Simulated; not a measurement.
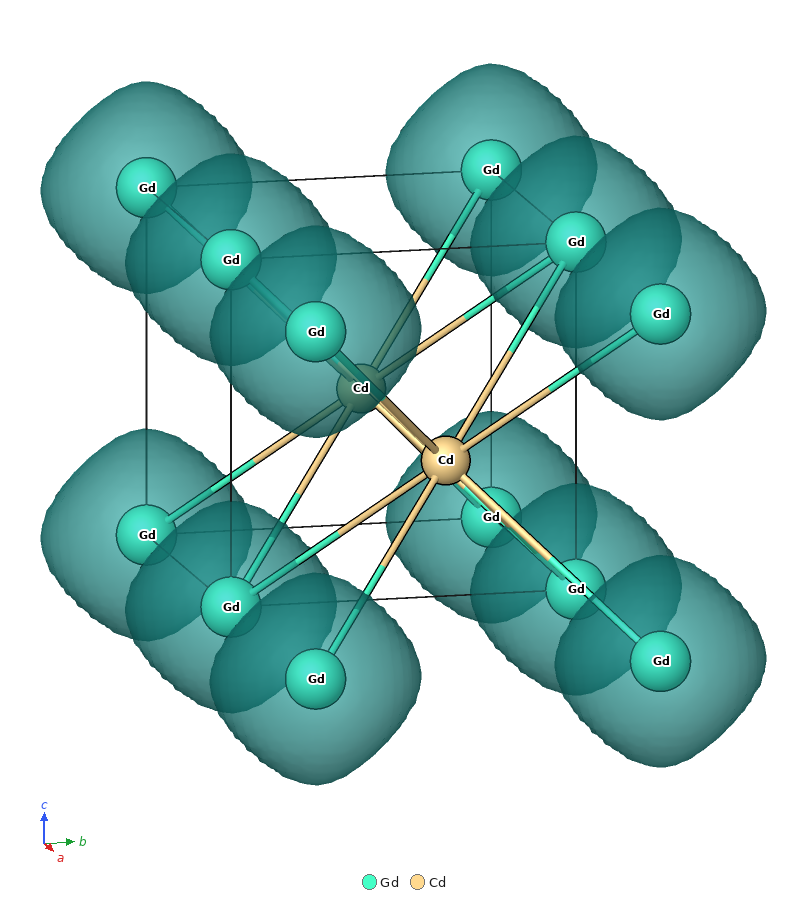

The picture shows: GdCd. Isosurface of the spin density (up minus down) at +0.08 e/Å³ (teal), seen slightly off an axis. Sticks mark near contacts.

Space group Pm-3m; started from the CsCl prototype, which need not be the ambient phase; spin-polarised.

The calculation used an electronic-structure code, DFT HSE06, scalar-relativistic, plane waves, PAW.

```yaml
crystal:
  lattice:
    - [3.78567, 0.00000, 0.00000]
    - [0.00000, 3.78567, 0.00000]
    - [0.00000, 0.00000, 3.78567]
  atoms:
    - { symbol: Gd, position: [0.00000, 0.00000, 0.00000] }
    - { symbol: Cd, position: [0.50000, 0.50000, 0.50000] }
```

### Where is the spin, and how is it ordered?

The largest spin moments sit on Gd: +7.4 μB in one cell of 2 atoms, with smaller moments on other sites: Cd (up to +0.05 μB): parallel main moments, as the calculation's own cell holds one site of this kind. The cell of the calculation (2 atoms) carries 7.8 μB of net spin moment.

The HSE06 single point behind this (2 atoms in its input) took 91 s on 2 threads of Arm Neoverse V2, with a peak memory of 2.2 GiB. The host was shared, so the time is rough. The program was a development build.
